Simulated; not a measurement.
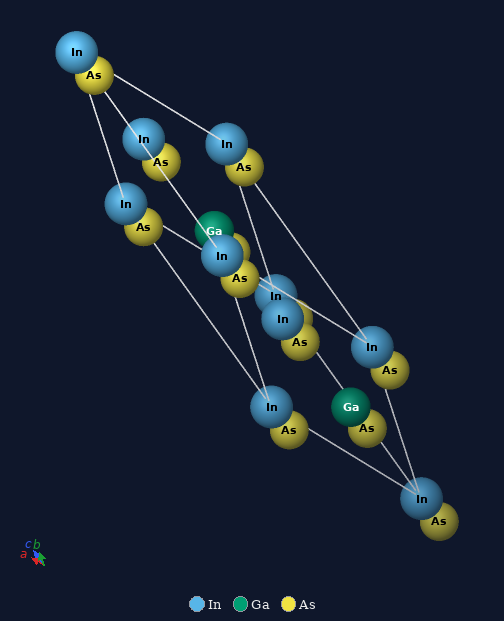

Crystal structure, spheres-only style, seen from a general direction. The lines enclose the simulation cell; boundary atoms appear with their images.

The input file of the run:
```yaml
crystal:
  lattice:
    - [2.1257359051, 1.227294197, 17.4090353]
    - [-2.1257359051, 1.227294197, 17.4090353]
    - [0.0, -2.4545883941, 17.4090353]
  atoms:
    - { symbol: In, position: [0.997027, 0.997027, 0.997027] }
    - { symbol: In, position: [0.802699, 0.802699, 0.802699] }
    - { symbol: In, position: [0.399877, 0.399877, 0.399877] }
    - { symbol: Ga, position: [0.597761, 0.597761, 0.597761] }
    - { symbol: Ga, position: [0.202013, 0.202013, 0.202013] }
    - { symbol: As, position: [0.945748, 0.945748, 0.945748] }
    - { symbol: As, position: [0.549969, 0.549969, 0.549969] }
    - { symbol: As, position: [0.154398, 0.154398, 0.154398] }
    - { symbol: As, position: [0.751661, 0.751661, 0.751661] }
    - { symbol: As, position: [0.348847, 0.348847, 0.348847] }
basis:
  ecutwfc: 420
kpoints:
  mp_grid: { grid: [12, 12, 12] }
  band_path:
    path:
      - [[0.0, 0.0, 0.0], [-0.5, -0.5, -0.5], [-0.5, -0.16997994, -0.83002006]]
      - [[-0.16997994, 0.16997994, -0.5], [0.0, 0.0, -0.5], [0.0, 0.0, 0.0], [0.0, 0.33498997, -0.33498997]]
      - [[-0.33498997, 0.0, -0.66501003], [-0.5, 0.0, -0.5], [0.0, 0.0, 0.0]]
    npoints: 14
hamiltonian:
  xc: pbe
scf:
  occupations: { method: gaussian, width: 0.1 }
  n_extra_bands: 25
output:
  forces: true
  stress: true
  eigenvalues: true
  populations: true
  dos: { projected: true, de: 0.02, nscf_kmesh: { grid: [15, 15, 15] } }
  bader: true
  write_density: true
  write_potential: true
  elf: true
  volumetric_format: npy
```
Run as:
```sh
dft run input.yaml --threads 4 --pin off --max-ram 8192MiB --backend cpu --events-out ev --progress --plain --runs-dir out
```

The calculation used an electronic-structure code, DFT PBE, scalar-relativistic, plane waves, PAW, with a cutoff energy of 420 eV, a 12×12×12 mesh of k-points, Gaussian smearing of 0.1 eV, no spin polarisation.

**What net charge does each kind of atom have (Bader)?**

In +0.74 e; Ga +0.65 e; As -0.74 to -0.64 e.

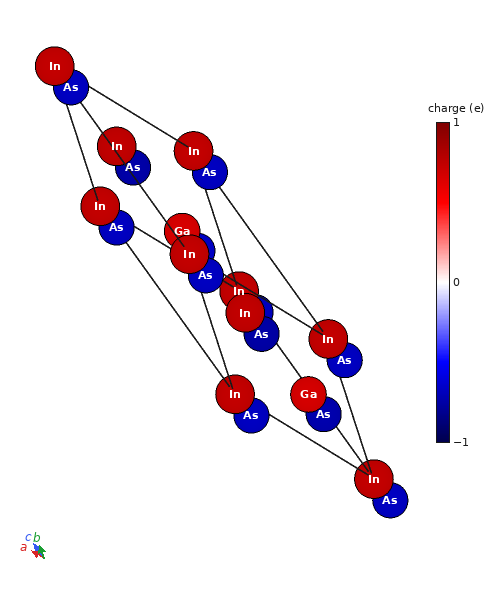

The atoms coloured by those charges.

Starting structure: a structure type filled with these elements by a generator (whether the compound takes this form wasn't checked). Earlier steps of the study, as a rule a relaxation of our own, may have changed the cell and positions, so they can lie some per cent off the listed ones. A calculation with the program used it as input.

Run time: the PBE single point behind this (10 atoms in its input) took 7.8 min (wall time) on 4 threads of Intel Xeon Platinum 8259CL (Skylake/Cascade Lake), with a peak memory of 5.5 GiB. The host was shared with other jobs. The program was a development build.
